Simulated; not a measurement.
Mg$_{2}$Ge

```xyz
6
Lattice="0.0000 -3.1831 -3.1831 0.0000 -3.1831 3.1831 -6.6762 0.0000 0.0000" Properties=species:S:1:pos:R:3 pbc="T T T"
Ge   -3.3381   -3.1831    0.0000
Ge    0.0000    0.0000    0.0000
Mg   -5.0072   -1.5916   -1.5916
Mg   -1.6691   -1.5916    1.5916
Mg   -1.6691   -1.5916   -1.5916
Mg   -5.0072   -1.5916    1.5916
```

Space group I4/mmm; started from the antifluorite prototype, which need not be the ambient phase; changed on purpose from its base cell (uniaxial x strain +4.9%); computed pressure about −2 GPa in this cell.

The calculation used DFT, HSE06, plane waves, PAW.

> Predict the valence pseudo-density and electron localisation function between the atoms.

Mg–Ge (2.80 Å): ρ is about 0.22 e/Å³ halfway; the ELF peaks at about 0.75 in the valence shell of Ge, 1.4 Å from its nucleus, and is about 0.75 at the midpoint.

> Does the calculation give a band gap?

It is gapped, with a Kohn–Sham gap of 0.40 eV at the computed k-points, an upper bound to the gap of this method.

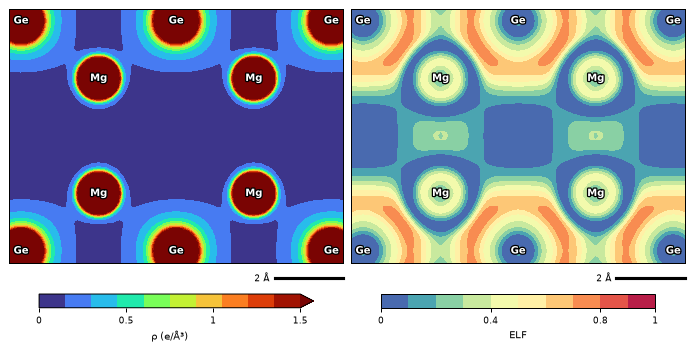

Computed valence pseudo-density and electron localisation function on the (100) plane of the conventional cell, in this order. 

The density is the valence pseudo-density of a PAW calculation; it isn't the true density close to the nuclei.

Time and hardware: the HSE06 single point behind this (3 atoms in its input) took 35 s (wall time) on 4 threads of Arm Neoverse V2. The command was `dft run input.yaml --threads 4 --pin off --max-ram 3686MiB --backend cpu --events-out ev --progress --plain --runs-dir out`. The host was shared, and the program was a development build.
